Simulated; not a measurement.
## Band-structure calculation, with input and output: TlF (part 2 of 2)

Continued. System: TlF (4 atoms in the cell). Method: DFT, PBE with spin-orbit coupling, plane waves, PAW; cutoff 420 eV, 6×6×6 k-mesh, fixed occupations. The structure was built on a prototype by a generator. The geometry comes from this level: r2SCAN.

Geometry of the input (Å; fractional positions):
```
4.6162  0.0000  0.0000
-2.3081  3.9977  0.0000
0.0000  0.0000  5.5792
Tl 0.3333  0.6667  -0.0627
Tl 0.6667  0.3333  0.4373
F  0.3333  0.6667  0.4377
F  0.6667  0.3333  0.9377
```

**File rho_z.tsv**
```
# z_ang	rho[e/angstrom^3]	m_x[e/angstrom^3]	m_y[e/angstrom^3]	m_z[e/angstrom^3]	m_norm[e/angstrom^3]
# format = dft-planar-average/11
# lattice	4.616171697	-0.000000000	0.000000000
# lattice	-2.308085849	3.997721958	0.000000000
# lattice	0.000000000	0.000000000	5.579200392
# sites	4
# site	81	0.000000000	2.665147972	-0.349904182
# site	81	2.308085849	1.332573986	2.439696014
# site	9	0.000000000	2.665147972	2.442104328
# site	9	2.308085849	1.332573986	5.231704524
0.000000	6.736109e-1	0.000000e0	0.000000e0	0.000000e0	0.000000e0
0.139480	4.691561e-1	0.000000e0	0.000000e0	0.000000e0	0.000000e0
0.278960	3.113850e-1	0.000000e0	0.000000e0	0.000000e0	0.000000e0
0.418440	2.016282e-1	0.000000e0	0.000000e0	0.000000e0	0.000000e0
0.557920	1.296868e-1	0.000000e0	0.000000e0	0.000000e0	0.000000e0
0.697400	8.565013e-2	0.000000e0	0.000000e0	0.000000e0	0.000000e0
0.836880	6.094017e-2	0.000000e0	0.000000e0	0.000000e0	0.000000e0
0.976360	5.006514e-2	0.000000e0	0.000000e0	0.000000e0	0.000000e0
1.115840	5.010083e-2	0.000000e0	0.000000e0	0.000000e0	0.000000e0
1.255320	6.106021e-2	0.000000e0	0.000000e0	0.000000e0	0.000000e0
1.394800	8.588870e-2	0.000000e0	0.000000e0	0.000000e0	0.000000e0
1.534280	1.300692e-1	0.000000e0	0.000000e0	0.000000e0	0.000000e0
1.673760	2.021468e-1	0.000000e0	0.000000e0	0.000000e0	0.000000e0
1.813240	3.118884e-1	0.000000e0	0.000000e0	0.000000e0	0.000000e0
1.952720	4.692639e-1	0.000000e0	0.000000e0	0.000000e0	0.000000e0
2.092200	6.731643e-1	0.000000e0	0.000000e0	0.000000e0	0.000000e0
2.231680	8.824990e-1	0.000000e0	0.000000e0	0.000000e0	0.000000e0
2.371160	1.019235e0	0.000000e0	0.000000e0	0.000000e0	0.000000e0
2.510640	1.019500e0	0.000000e0	0.000000e0	0.000000e0	0.000000e0
2.650120	8.831059e-1	0.000000e0	0.000000e0	0.000000e0	0.000000e0
2.789600	6.736109e-1	0.000000e0	0.000000e0	0.000000e0	0.000000e0
2.929080	4.691561e-1	0.000000e0	0.000000e0	0.000000e0	0.000000e0
3.068560	3.113850e-1	0.000000e0	0.000000e0	0.000000e0	0.000000e0
3.208040	2.016282e-1	0.000000e0	0.000000e0	0.000000e0	0.000000e0
3.347520	1.296868e-1	0.000000e0	0.000000e0	0.000000e0	0.000000e0
3.487000	8.565013e-2	0.000000e0	0.000000e0	0.000000e0	0.000000e0
3.626480	6.094017e-2	0.000000e0	0.000000e0	0.000000e0	0.000000e0
3.765960	5.006514e-2	0.000000e0	0.000000e0	0.000000e0	0.000000e0
3.905440	5.010083e-2	0.000000e0	0.000000e0	0.000000e0	0.000000e0
4.044920	6.106021e-2	0.000000e0	0.000000e0	0.000000e0	0.000000e0
4.184400	8.588870e-2	0.000000e0	0.000000e0	0.000000e0	0.000000e0
4.323880	1.300692e-1	0.000000e0	0.000000e0	0.000000e0	0.000000e0
4.463360	2.021468e-1	0.000000e0	0.000000e0	0.000000e0	0.000000e0
4.602840	3.118884e-1	0.000000e0	0.000000e0	0.000000e0	0.000000e0
4.742320	4.692639e-1	0.000000e0	0.000000e0	0.000000e0	0.000000e0
4.881800	6.731643e-1	0.000000e0	0.000000e0	0.000000e0	0.000000e0
5.021280	8.824990e-1	0.000000e0	0.000000e0	0.000000e0	0.000000e0
5.160760	1.019235e0	0.000000e0	0.000000e0	0.000000e0	0.000000e0
5.300240	1.019500e0	0.000000e0	0.000000e0	0.000000e0	0.000000e0
5.439720	8.831059e-1	0.000000e0	0.000000e0	0.000000e0	0.000000e0
```

**File v_z.tsv**
```
# z_ang	v_es[eV]	v_tot[eV]	b_x[eV]	b_y[eV]	b_z[eV]
# format = dft-planar-average/11
# xc	pbe
# density_cutoff_ev	1680
# datasets	Tl=:simpson_from_first_knot:soft	F=:simpson_from_first_knot:soft
# lattice	4.616171697	-0.000000000	0.000000000
# lattice	-2.308085849	3.997721958	0.000000000
# lattice	0.000000000	0.000000000	5.579200392
# sites	4
# site	81	0.000000000	2.665147972	-0.349904182
# site	81	2.308085849	1.332573986	2.439696014
# site	9	0.000000000	2.665147972	2.442104328
# site	9	2.308085849	1.332573986	5.231704524
0.000000	-5.890934e-1	-1.106623e1	0.000000e0	0.000000e0	0.000000e0
0.139480	1.176661e0	-8.442096e0	0.000000e0	0.000000e0	0.000000e0
0.278960	3.264776e0	-5.362881e0	0.000000e0	0.000000e0	0.000000e0
0.418440	5.065514e0	-2.536773e0	0.000000e0	0.000000e0	0.000000e0
0.557920	6.322889e0	-3.754906e-1	0.000000e0	0.000000e0	0.000000e0
0.697400	7.124466e0	1.267531e0	0.000000e0	0.000000e0	0.000000e0
0.836880	7.525963e0	2.130898e0	0.000000e0	0.000000e0	0.000000e0
0.976360	7.705539e0	2.662796e0	0.000000e0	0.000000e0	0.000000e0
1.115840	7.703596e0	2.660346e0	0.000000e0	0.000000e0	0.000000e0
1.255320	7.519861e0	2.122966e0	0.000000e0	0.000000e0	0.000000e0
1.394800	7.113413e0	1.254144e0	0.000000e0	0.000000e0	0.000000e0
1.534280	6.303748e0	-3.975308e-1	0.000000e0	0.000000e0	0.000000e0
1.673760	5.042021e0	-2.563290e0	0.000000e0	0.000000e0	0.000000e0
1.813240	3.250832e0	-5.379226e0	0.000000e0	0.000000e0	0.000000e0
1.952720	1.171128e0	-8.449496e0	0.000000e0	0.000000e0	0.000000e0
2.092200	-5.901761e-1	-1.106848e1	0.000000e0	0.000000e0	0.000000e0
2.231680	-1.826485e0	-1.290075e1	0.000000e0	0.000000e0	0.000000e0
2.371160	-2.429300e0	-1.381321e1	0.000000e0	0.000000e0	0.000000e0
2.510640	-2.429474e0	-1.381330e1	0.000000e0	0.000000e0	0.000000e0
2.650120	-1.827313e0	-1.290094e1	0.000000e0	0.000000e0	0.000000e0
2.789600	-5.890934e-1	-1.106623e1	0.000000e0	0.000000e0	0.000000e0
2.929080	1.176661e0	-8.442096e0	0.000000e0	0.000000e0	0.000000e0
3.068560	3.264776e0	-5.362881e0	0.000000e0	0.000000e0	0.000000e0
3.208040	5.065514e0	-2.536773e0	0.000000e0	0.000000e0	0.000000e0
3.347520	6.322889e0	-3.754906e-1	0.000000e0	0.000000e0	0.000000e0
3.487000	7.124466e0	1.267531e0	0.000000e0	0.000000e0	0.000000e0
3.626480	7.525963e0	2.130898e0	0.000000e0	0.000000e0	0.000000e0
3.765960	7.705539e0	2.662796e0	0.000000e0	0.000000e0	0.000000e0
3.905440	7.703596e0	2.660346e0	0.000000e0	0.000000e0	0.000000e0
4.044920	7.519861e0	2.122966e0	0.000000e0	0.000000e0	0.000000e0
4.184400	7.113413e0	1.254144e0	0.000000e0	0.000000e0	0.000000e0
4.323880	6.303748e0	-3.975308e-1	0.000000e0	0.000000e0	0.000000e0
4.463360	5.042021e0	-2.563290e0	0.000000e0	0.000000e0	0.000000e0
4.602840	3.250832e0	-5.379226e0	0.000000e0	0.000000e0	0.000000e0
4.742320	1.171128e0	-8.449496e0	0.000000e0	0.000000e0	0.000000e0
4.881800	-5.901761e-1	-1.106848e1	0.000000e0	0.000000e0	0.000000e0
5.021280	-1.826485e0	-1.290075e1	0.000000e0	0.000000e0	0.000000e0
5.160760	-2.429300e0	-1.381321e1	0.000000e0	0.000000e0	0.000000e0
5.300240	-2.429474e0	-1.381330e1	0.000000e0	0.000000e0	0.000000e0
5.439720	-1.827313e0	-1.290094e1	0.000000e0	0.000000e0	0.000000e0
```

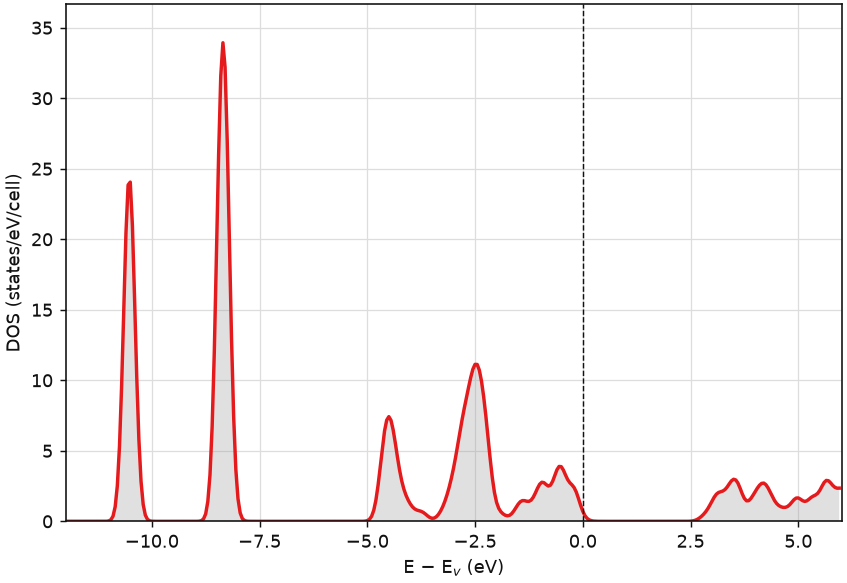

Density of states (the curve is built from the levels of the k mesh with Gaussians 0.3 eV wide, which also blur the band edges), with energies from the valence-band top. There is a gap of 2.81 eV on the k-point mesh. Small ripples come from the finite k-point mesh.

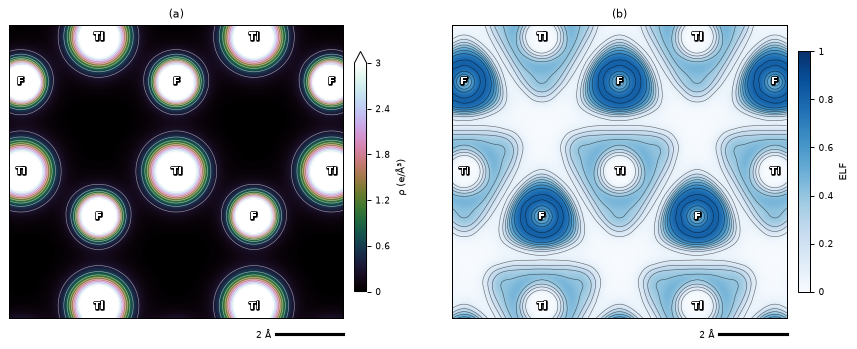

(a) valence electron density; (b) ELF on the (001) plane of the conventional cell. Away from the nuclei the density in this plane falls to 0.005 e/Å³ at its lowest. The fields are those of the smooth PAW valence density.

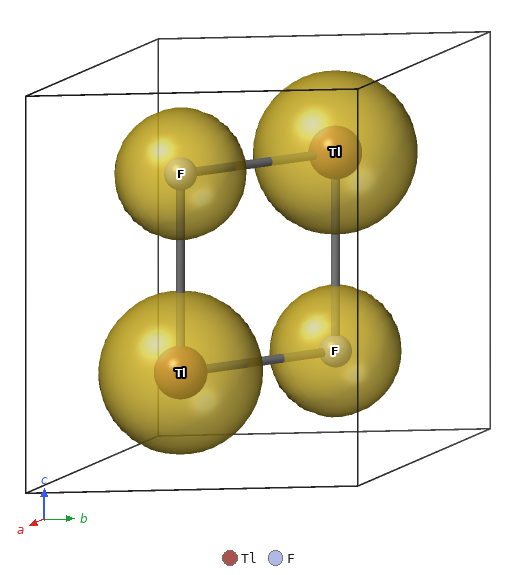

Isosurface of the valence electron density at 0.4 e/Å³ (yellow), seen slightly off an axis. Sticks mark near contacts. The outline is the cell set on symmetry axes. At this value the density breaks into separate islands; it holds about 80 % of the electrons treated as valence (semicore included). It is pinched off along the Tl–F (2.67 Å) and Tl–F (2.79 Å) contacts. On the grid the lowest density along these lines, outside the cores, is 0.19 e/Å³ (Tl–F, 2.67 Å) and 0.15 e/Å³ (Tl–F, 2.79 Å).

**Key numbers**

```json
{"quantity": "outcome", "value": "converged"}
{"quantity": "space group (tolerance 0.01 Å)", "value": "P6₃/mmc (194)"}
{"quantity": "electrons treated", "value": "40"}
{"quantity": "free energy", "value": "−24577.4926 eV"}
{"quantity": "Fermi energy", "value": "3.689 eV"}
{"quantity": "gap on the k-point mesh", "value": "2.81 eV"}
{"quantity": "net moment of the cell", "value": "0.00 μB"}
{"quantity": "integrated absolute moment", "value": "0.00 μB"}
{"quantity": "pressure", "value": "1.61 GPa"}
{"quantity": "largest force (length of the vector)", "value": "0.001 eV/Å"}
{"quantity": "wall time", "value": "38 s (CPU time 75 s)"}
{"quantity": "peak memory", "value": "0.65 GiB"}
```

Hardware used: 2 threads of Arm Neoverse V1. The host was shared, and the program was a development build.
